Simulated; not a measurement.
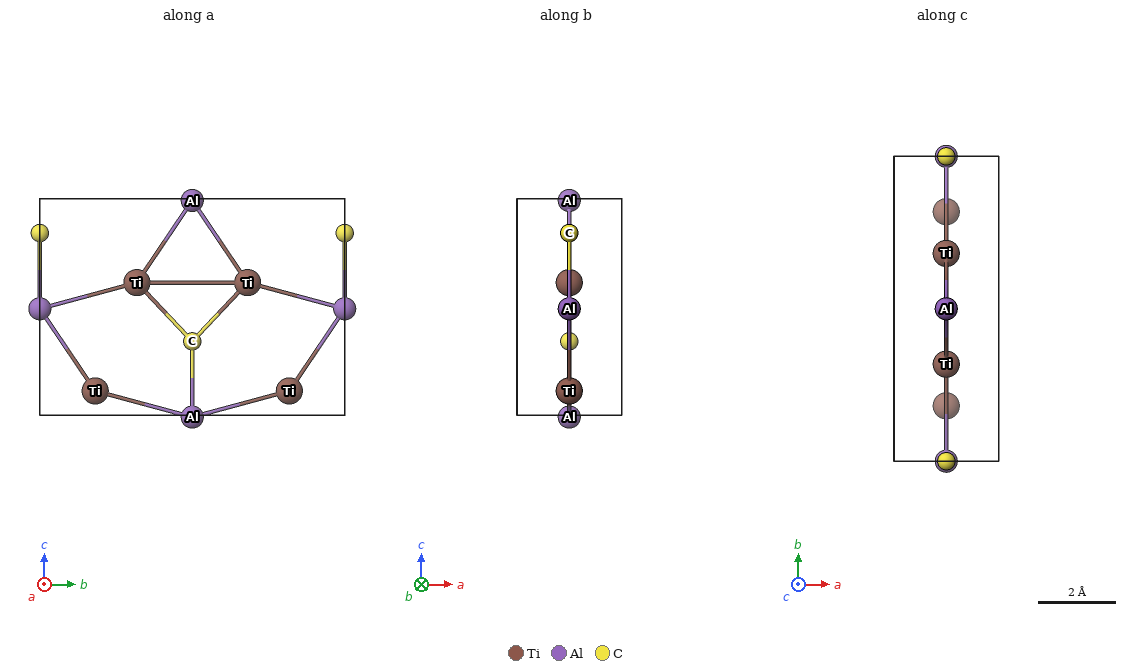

The crystal in a ball-and-stick representation, seen along the a axis, along the b axis and along the c axis. Atoms at the boundary of the conventional unit cell (the box) are drawn once for each face, edge or corner they touch.

Lattice parameters: a = 2.7195 Å, b = 7.9267 Å, c = 5.6306 Å, α = 90.000°, β = 90.000°, γ = 90.000°.

**Write the structure as a CIF in P1 with every atom of the cell, with free fractional coordinates to two decimals.**

```cif
data_structure
_symmetry_space_group_name_H-M 'P 1'
_symmetry_Int_Tables_number 1
_cell_length_a 2.7195
_cell_length_b 7.9267
_cell_length_c 5.6306
_cell_angle_alpha 90.000
_cell_angle_beta 90.000
_cell_angle_gamma 90.000
_cell_volume 121.38
loop_
_atom_site_label
_atom_site_type_symbol
_atom_site_fract_x
_atom_site_fract_y
_atom_site_fract_z
_atom_site_occupancy
Ti1 Ti 0.50 0.32 0.61 1
Ti2 Ti 0.50 0.68 0.61 1
Al1 Al 0.50 0.00 0.49 1
C1 C 0.50 0.00 0.84 1
Ti3 Ti 0.50 0.82 0.11 1
Ti4 Ti 0.50 0.18 0.11 1
Al2 Al 0.50 0.50 0.99 1
C2 C 0.50 0.50 0.34 1
```

Starting structure: a random cell made by a generator, so it need not be a real form of the compound. A relaxation with DFT PBE, scalar-relativistic, plane waves, PAW gave the geometry drawn.

Timing: the PBE cell relaxation behind this (4 atoms in its input) needed 10 min on one thread of Intel Xeon at 2.5 GHz (Skylake/Cascade Lake), with a peak memory of 0.66 GiB. The command was `dft run input.yaml --threads 1 --pin off --max-ram 2560MiB --backend cpu --events-out ev --progress --plain --runs-dir out`. The host was shared with other jobs. The program was a development build.
